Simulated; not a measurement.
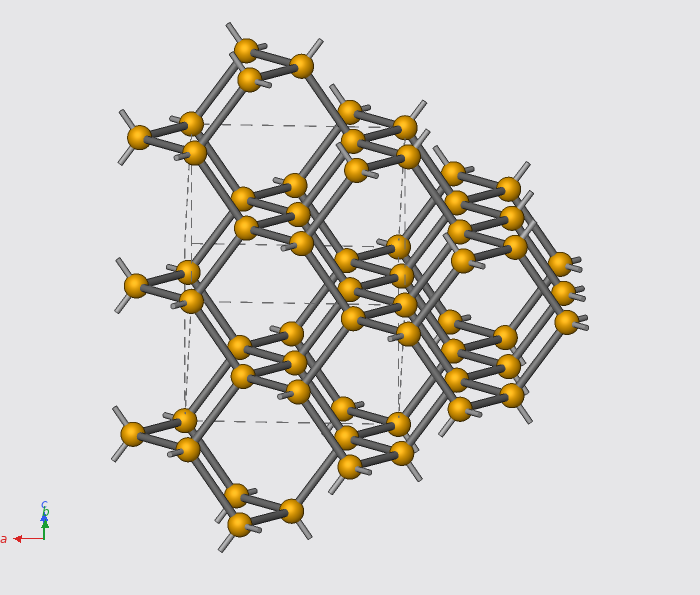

The picture shows a finite piece of the underlying net of a crystal structure, nodes on the atoms' positions. Nodes are coloured by topological kind. Short stubs are edges that leave the cut-out.

> Classify the net: periodicity, connectivity, name.

A uninodal 4-connected, three-periodic net. It is the dia net, known from diamond, zinc blende and cristobalite.

> Give point symbol and coordination sequence.

6^6, sequence 4, 12, 24, 42, 64, 92.

Origin of the net. HgSe (space group F-43m, No. 216). Coordinates: the input geometry of an electronic-structure calculation (not necessarily at equilibrium); the starting structure was generated, so it need not be a known form of this composition. Bonds are taken as Hg–Se below 3.1 Å; no other contact counts. Simplification: prune 0- and 1-connected atoms, fold 2-connected ones into links. Hg and Se are 4-connected nodes.

Time and hardware: the calculation behind this (2 atoms in its input) took 48 s (wall time) on one thread (processor not recorded). The program was a development build.
